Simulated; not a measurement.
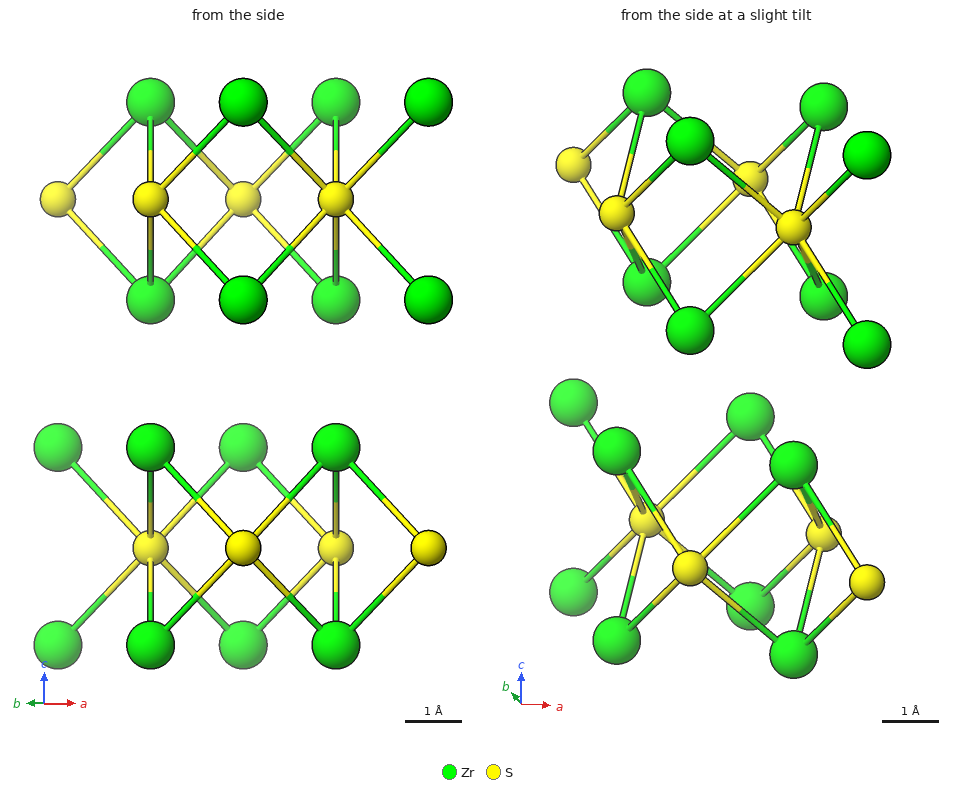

A ball-and-stick picture of a periodic slab, seen from the side and from the side at a slight tilt. The surface normal points up in side views; the vacuum is left out. 2×2 cells are drawn in the plane, with atoms at the edges repeated.

The cell holds 4 Zr, 2 S.

**What is exposed at the top and at the bottom?**

The top face ends in Zr, the bottom face in Zr. The two faces are alike.

**Estimate the thickness.**

About 10 Å from the lowest to the highest atom.

**Name the atomic layers in order from the top face down.**

Six planes: Zr / S / Zr / Zr / S / Zr.

Origin of the cell: a structure type filled with these elements by a generator (whether the compound takes this form wasn't checked). The structure drawn was relaxed with DFT PBE, scalar-relativistic, plane waves, PAW.

Cost: a run of the PBE cell relaxation behind this (6 atoms in its input) took 6.2 min (wall time) on one thread of Arm Neoverse V2, with a peak memory of 0.77 GiB. The host was shared, and the program was a development build.
